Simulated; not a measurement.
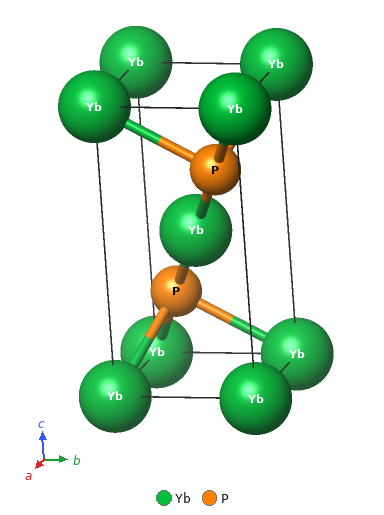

Ball-and-stick drawing of the structure, looking slightly off an axis. The wireframe shows the cell (the run's own, in a reduced setting).

```yaml
crystal:
  lattice:
    - [2.65309, -2.65309, 0.00000]
    - [2.65309, 0.00000, -2.65309]
    - [5.30619, 2.65309, 2.65309]
  atoms:
    - { symbol: Yb, position: [0.00000, 0.00000, 0.00000] }
    - { symbol: Yb, position: [0.50000, 0.50000, 0.50000] }
    - { symbol: P, position: [0.75000, 0.75000, 0.75000] }
    - { symbol: P, position: [0.25000, 0.25000, 0.25000] }
```

Results below were computed with an electronic-structure code, DFT, PAW plane waves, PBE+U; the settings were a basis cut at 420 eV, k-points about 0.33 Å⁻¹ apart, Fermi-Dirac smearing of 0.075 eV, U = 7.74 eV and J = 0.52 eV on Yb f, collinear spins. The state is ferromagnetic. The pressure of the cell is 16 GPa.

What net charge does each kind of atom have (Bader)?

Answer. Yb +1.59 e; P -1.59 e.

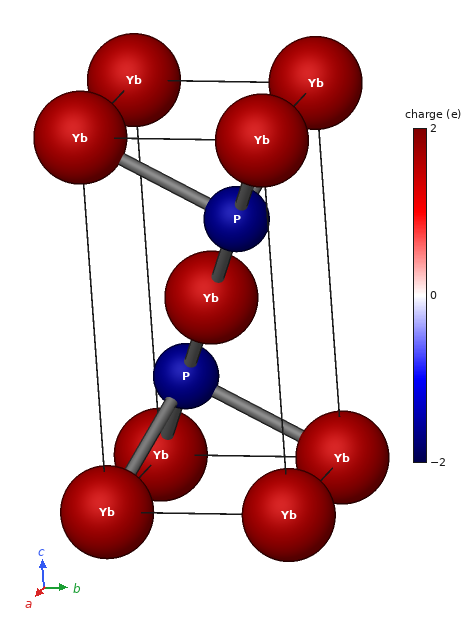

The atoms coloured by those charges.

Where the cell comes from: a generated cell, made by putting these elements into a known structure type (the compound may or may not exist in this form). No relaxation was applied. The program was used for an electronic-structure calculation on it.

At this level of theory the cell isn't at rest (compressed, at 16 GPa), so its distances can differ from those at equilibrium, the more so the softer the solid, and its magnetic state may change on relaxation.

The run behind this (4 atoms in its input) needed 82 s of wall time on one thread (processor not recorded). The program was a development build.
